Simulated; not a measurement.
System: cubic perovskite-type KNbO₃, space group Pm-3m, 5 atoms in the cell, relaxed with r2SCAN.

```cif
data_structure
_symmetry_space_group_name_H-M 'P 1'
_symmetry_Int_Tables_number 1
_cell_length_a 3.9964
_cell_length_b 3.9964
_cell_length_c 3.9964
_cell_angle_alpha 90.000
_cell_angle_beta 90.000
_cell_angle_gamma 90.000
_cell_volume 63.83
loop_
_atom_site_label
_atom_site_type_symbol
_atom_site_fract_x
_atom_site_fract_y
_atom_site_fract_z
_atom_site_occupancy
K1 K 0.00000 0.00000 0.00000 1
Nb1 Nb 0.50000 0.50000 0.50000 1
O1 O 0.50000 0.50000 0.00000 1
O2 O 0.50000 0.00000 0.50000 1
O3 O 0.00000 0.50000 0.50000 1
```

Level of theory: PBE, built-in PAW set, no spin polarisation, no spin-orbit coupling, 6×6×6 k mesh, 420 eV cutoff, Fermi-Dirac smearing of 0.02 eV.

What does the calculation give for the electronic structure?

There is a gap; over the k points computed it is 1.57 eV (indirect; the smallest direct gap on the k mesh is 2.22 eV). Within the window shown, the tallest peak of the filled states lies 1.0 eV under the valence-band top, at about 6.2 states per eV and cell.

LDA, GGA and most meta-GGA functionals understate gaps. The cell is at 4 GPa in this functional. KNbO3 is cubic only at high temperature; at room temperature it is distorted.

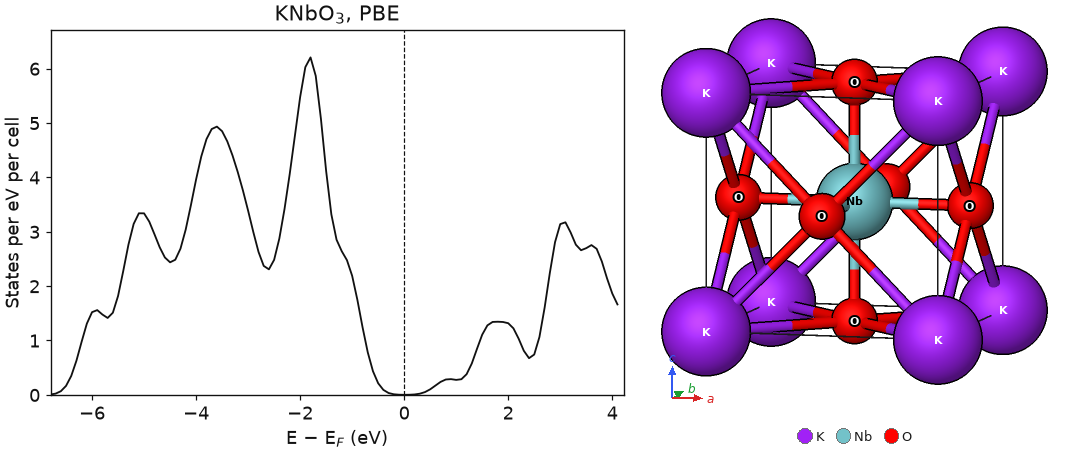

Density of states, beside the structure. Energies are counted from the Fermi level. The DOS curve is built from the levels of the k mesh with Gaussians 0.55 eV wide, which also blur the band edges; ripples of that width can come from the mesh.

The PBE band structure behind this (5 atoms in its input) took 0.78 s of wall time on 4 threads of Intel Xeon 6975P-C (Granite Rapids). Launch command: `dft run input.yaml --threads 4 --pin off --max-ram 7372MiB --backend cpu --events-out ev --progress --plain --runs-dir out`. The host was shared with other jobs. The program was a development build.
